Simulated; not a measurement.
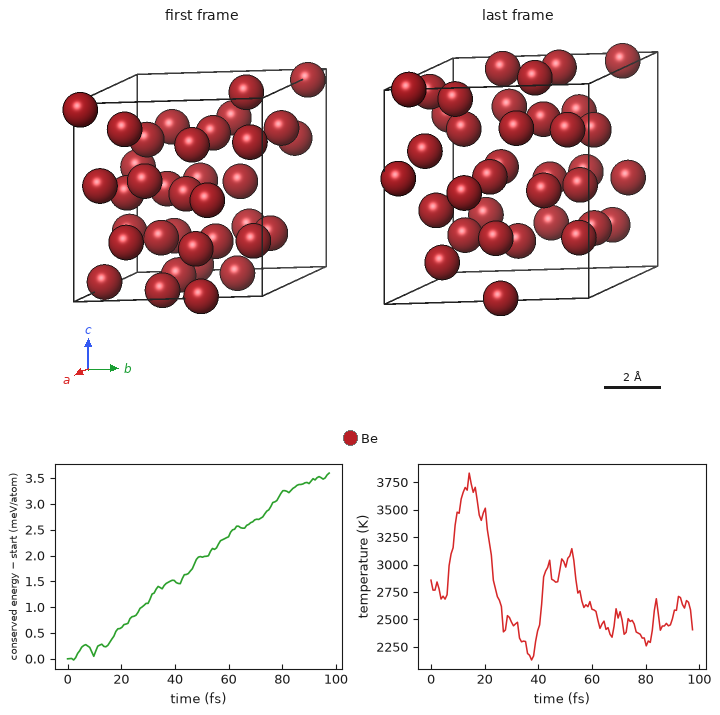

A Born-Oppenheimer molecular dynamics run of a 36-atom cell of Be, 98 fs long. It starts from the last geometry of an earlier run, with fresh velocities. A spheres-only model of the simulation cell, seen slightly off an axis.

Level of theory: DFT PBE, scalar-relativistic, plane waves, PAW. Settings: plane-wave cutoff 420 eV; k-point mesh 2 × 2 × 2; Fermi-Dirac smearing 0.36 eV; low-accuracy preset; Langevin thermostat and barostat (NPT); set temperature 2940 K; time step 0.75 fs; friction 0.02 per fs; target pressure 5 GPa.

### Is this trajectory numerically sound?

The conserved quantity stays between −0.022 and 3.6 meV per atom of its start. A straight-line fit has a slope that amounts to +3.9 meV per atom over 98 fs (1.1 % of the mean kinetic energy), and the ripple about it is 0.2 % of the kinetic energy's fluctuation. With a drift under 2 % and a ripple under 7 %, the integration is accurate. The self-consistency threshold is loose, so the forces are noisy. The mean temperature in the second half is 2569 K (standard deviation 209 K). The pressure hasn't settled at its target of 5.0 GPa. The potential energy in the second half lies on average 73.1 meV per atom below the first frame. The first frame is far from relaxed (forces up to 8.3 eV/Å), so much of the motion is the structure settling. The mean pressure there is 2.7 GPa. The volume ends +26.7 % from the start.

Limits of the set-up: the k-point mesh may be coarse for a cell with partly filled bands; the program's low-accuracy preset was used.

Timing: the PBE dynamics run behind this (36 atoms in its input) took 12 min of wall time on one thread of AMD EPYC 7R13 (Zen 3). Launch command: `dft run input.yaml --threads 1 --pin off --max-ram 3072MiB --backend cpu --events-out ev --progress --plain --runs-dir out`. The host was shared, so the time is rough. The program was a development build.
